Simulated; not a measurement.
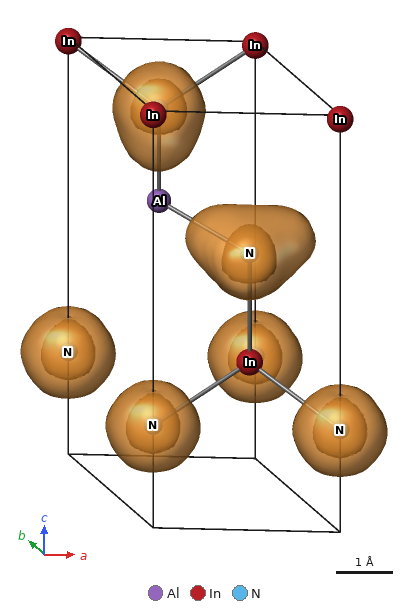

The picture shows: AlIn₂N₃. Isosurface of the ELF at 0.75 (orange), seen at an oblique angle. Core shells and regions of very low density are left out. Sticks mark near contacts.

Space group P3m1; a cell that goes back to a database of computed crystals (as listed there, or changed since), not necessarily the ambient phase; started from the MnCd2Te3-156 prototype, which need not be the ambient phase.

Level of theory: DFT, r2SCAN+rVV10, plane waves, PAW.

In a PAW calculation such maps are meaningful between the atoms, not at the nuclei.

The calculation's input:

```
crystal:
  lattice:
    - [3.3701302161, 0.0, 0.0]
    - [-1.685065108, 2.9186183812, 0.0]
    - [0.0, 0.0, 8.3686054571]
  atoms:
    - { symbol: Al, position: [0.3333333333, 0.6666666667, 0.6701425418] }
    - { symbol: In, position: [0.0, 0.0, 0.9906507431] }
    - { symbol: In, position: [0.6666666667, 0.3333333333, 0.3454073115] }
    - { symbol: "N", position: [0.0, 0.0, 0.2458014182] }
    - { symbol: "N", position: [0.6666666667, 0.3333333333, 0.6061242061] }
    - { symbol: "N", position: [0.3333333333, 0.6666666667, 0.8918737791] }
kpoints:
  mp_grid: { grid: [12, 12, 4] }
  band_path:
    path:
      - [0.0, 0.0, 0.0]
      - [0.5, 0.0, 0.0]
      - [0.3333333333, 0.3333333333, 0.0]
      - [0.0, 0.0, 0.5]
      - [0.5, 0.0, 0.5]
      - [0.3333333333, 0.3333333333, 0.5]
    npoints: 1
hamiltonian:
  xc: r2scan
  dispersion: rvv10
scf:
  occupations: { method: fermi_dirac, width: 0.03 }
  n_extra_bands: 5
output:
  forces: true
  stress: true
  eigenvalues: true
  write_density: true
  write_potential: true
  elf: true
  volumetric_format: npy
```

Command:

```sh
dft run input.yaml --threads 2 --pin off --max-ram 2211MiB --backend cpu --events-out ev --progress --plain --runs-dir out
```

Below, planes, directions and counts refer to the conventional cell (a = 3.37 Å, b = 3.37 Å, c = 8.37 Å, α = 90.00°, β = 90.00°, γ = 120.00°).

Q: Identify the bonds, lone pairs and shells in this picture.

A: At this value the surface marks out two regions on N in which the atom's valence shell and bonds are merged and one region wrapped around N (its valence shell), counted in one cell of 6 atoms. Any copies at cell faces, edges or corners count once. Profiles from the grid: Al–N (1.86 Å): the ELF peaks at about 0.90 between the atoms, as expected for a polar covalent bond. In–N (2.11 Å): the ELF peaks at about 0.85 in the valence shell of N, 0.7 Å from its nucleus, and is about 0.25 at the midpoint: no shared electron pair shows on this line.

Q: Metal or insulator at this level of theory?

A: It is gapped, with a Kohn–Sham gap of 0.66 eV at the computed k-points (the band edges may lie off the mesh, which would make the gap smaller).

The r2SCAN+rVV10 single point behind this (6 atoms in its input) took 19 s (wall time) on 2 threads of Intel Xeon Platinum 8488C (Sapphire Rapids), with a peak memory of 0.72 GiB. The host was shared, so the time is rough. The program was a development build.
